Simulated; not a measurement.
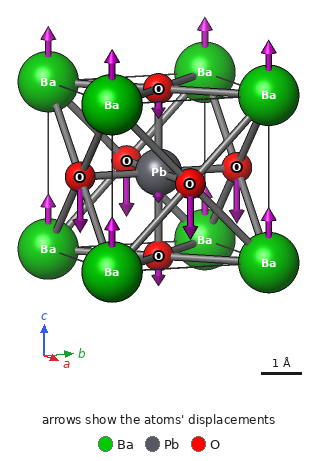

Phonons of crystalline BaPbO3 (a generated structure) at a fixed volume, space group Pm-3m (No. 221), at the zone centre. The optical levels lie at 75 (×3), 126 (×3), 154 (×3), 567 (×3) cm⁻¹. One mode is drawn. Displacements are drawn as purple arrows; their common scale and sign are arbitrary. Style: ball-and-stick. Shown: the cell of the calculation, slightly off an axis.

These are results of DFT r2SCAN, scalar-relativistic, plane waves, PAW, not measurements. Set-up: plane-wave cutoff 500 eV; k-point mesh 8 × 8 × 8; occupations fermi dirac; smearing width 0.15 eV; no spin polarisation.

The frequencies depend somewhat on the k-mesh and the smearing.

Which of these frequencies is the drawn mode's?

The level at 75 cm⁻¹. This is the T₁u mode (triply degenerate; one member of the set is drawn), the lowest optical level, infrared-active by symmetry. All motion is along c; the kinetic energy is shared as Ba 57 %, O 29 %, Pb 14 %. In this calculation the crystal has no gap, so free carriers would screen its infrared response.

Time and hardware: the r2SCAN phonon run behind this needed 19 min of wall time on 2 threads of Intel Xeon at 2.5 GHz (Skylake/Cascade Lake), with a peak memory of 4.7 GiB. The host was shared with other jobs. The program was a development build.
